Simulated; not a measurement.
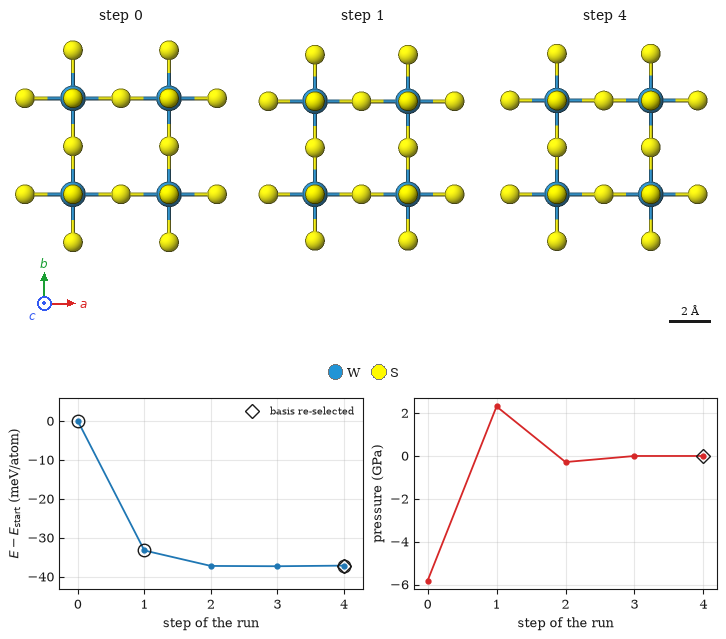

Frames of a relaxation of crystalline WS₃ (a generated structure, set up in Pm-3m), marked on the history of the run. The picture is a ball-and-stick view of the cell of the calculation, seen along the c axis.

Level of theory: DFT PBE, scalar-relativistic, plane waves, PAW.

Input
```yaml
crystal:
  lattice:
    - [4.795817985, 0.0, 0.0]
    - [0.0, 4.795817985, 0.0]
    - [0.0, 0.0, 4.795817985]
  atoms:
    - { symbol: W, position: [0.0, 0.0, 0.0] }
    - { symbol: S, position: [0.0, 0.0, 0.5] }
    - { symbol: S, position: [0.0, 0.5, 0.0] }
    - { symbol: S, position: [0.5, 0.0, 0.0] }
basis:
  ecutwfc: 420
kpoints:
  mp_grid: { grid: [10, 10, 10] }
hamiltonian:
  xc: pbe
scf:
  occupations: { method: gaussian, width: 0.1 }
output:
  forces: true
  stress: true
  eigenvalues: true
relax:
  adjacent_minimum: "off"
  f_tol: 0.005
  max_steps: 80
  cell: { stress_tol: 0.05 }
```

Run as
```bash
dft run input.yaml --threads 4 --pin off --max-ram 12288MiB --backend cpu --events-out ev --progress --plain --runs-dir out
```

> Describe the path.

No atom moves by more than 0.005 Å relative to the cell. Cell: a = b = c 4.796 → 4.682 Å (−2.4 %). Volume −6.9 %. Near-neighbour distances that change, for instance: W1–S2 2.398 → 2.341 Å. The space group stays Pm-3m (No. 221). Over 3 accepted moves (4 points after the start) the energy falls by 37.2 meV per atom. All forces vanish by symmetry, so only the cell relaxes. The pressure goes from −5.82 to 0.00 GPa. The SCF was repeated once at an unchanged geometry on a basis and grid sized afresh for the cell, which shifted the energy by 0.2 meV per atom at most. Energy changes below include the shifts from bases selected anew. From step 0 to 1: volume −9.0 %, energy −33.3 meV per atom. From step 1 to 4: volume +2.3 %, energy −3.9 meV per atom.

```csv
step,"E − E(0), meV/atom","pressure, GPa","volume, Å³/atom",note
0,0.00,-5.82,27.576,
1,-33.27,2.30,25.082,
2,-37.24,-0.29,25.742,
3,-37.31,0.00,25.665,
4,-37.16,0.00,25.665,"same geometry, new basis"
```
